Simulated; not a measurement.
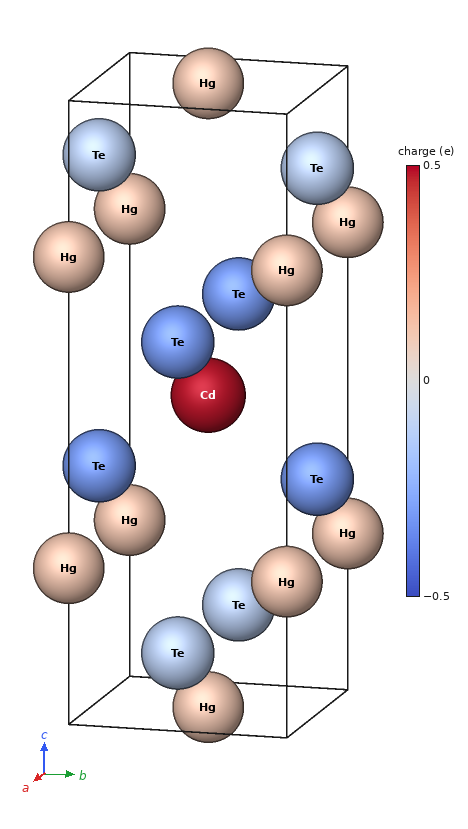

An orthographic spheres-only view of the structure, slightly off an axis. Thin lines show the simulation cell, with boundary atoms drawn in all their periodic places. The atoms of this CdHg3Te4 cell are coloured by their Bader charge.

Results below were computed with DFT PBEsol, scalar-relativistic, plane waves, PAW; the settings were a cutoff energy of 420 eV, an 8×8×4 sampling of the Brillouin zone, Gaussian smearing of 0.1 eV, no spin polarisation.

Q: What charges do the elements carry?

A: Most positive: Cd; most negative: Te. Charges: about Cd +0.5 e; Hg +0.1 e; Te -0.3 to -0.1 e.

Source of the structure: a structure type filled with these elements by a generator (whether the compound takes this form wasn't checked). Earlier steps of the study may have refined or changed the cell and positions. A calculation with the program used it as input.

Cost: the PBEsol single point behind this (8 atoms in its input) took 4.3 min (wall time) on one thread of Intel Xeon 6975P-C (Granite Rapids), with a peak memory of 2 GiB. The host was shared, so the time is rough. The program was a development build.
